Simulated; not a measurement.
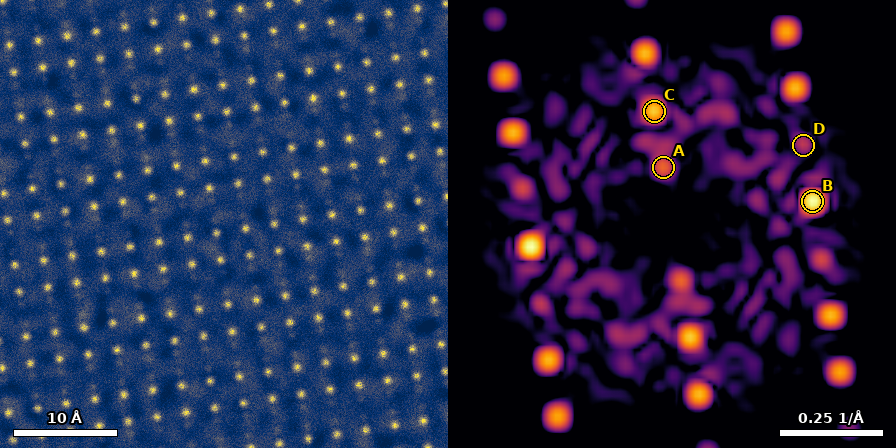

Dark-field STEM-like image of ThSeO (P4/nmm, No. 129) along [110]. The image is simulated as a sum over atoms of Z^1.7, blurred by a 0.62 Å probe (no channelling). The probe carries 25 % of its weight in a tail 2.5 times as wide. Shot noise and the speckle of an amorphous layer were added. Structure: coordinates from a relaxation at fixed volume with DFT PBE, scalar-relativistic, plane waves, PAW.

The right panel is the modulus of the image's Fourier transform on a logarithmic scale.

a = 4.039 Å, b = 4.039 Å, c = 7.106 Å, α = 90.00°, β = 90.00°, γ = 90.00°

> Index the marked spots and give their plane spacings (the zone axis points at the viewer; indices equivalent by symmetry, or all signs reversed, are as good).

A: (0 0 -1), d = 7.11 Å; B: (1 -1 0), d = 2.86 Å; C: (0 0 -2), d = 3.55 Å; D: (1 -1 -1), d = 2.65 Å. A and B enclose 90°, and every spot obeys the zone law hu + kv + lw = 0 for [110].

A run of the PBE fixed-volume relaxation behind this (6 atoms in its input) took 7 s on 4 threads of Arm Neoverse V2, with a peak memory of 0.57 GiB. The host was shared, and the program was a development build.
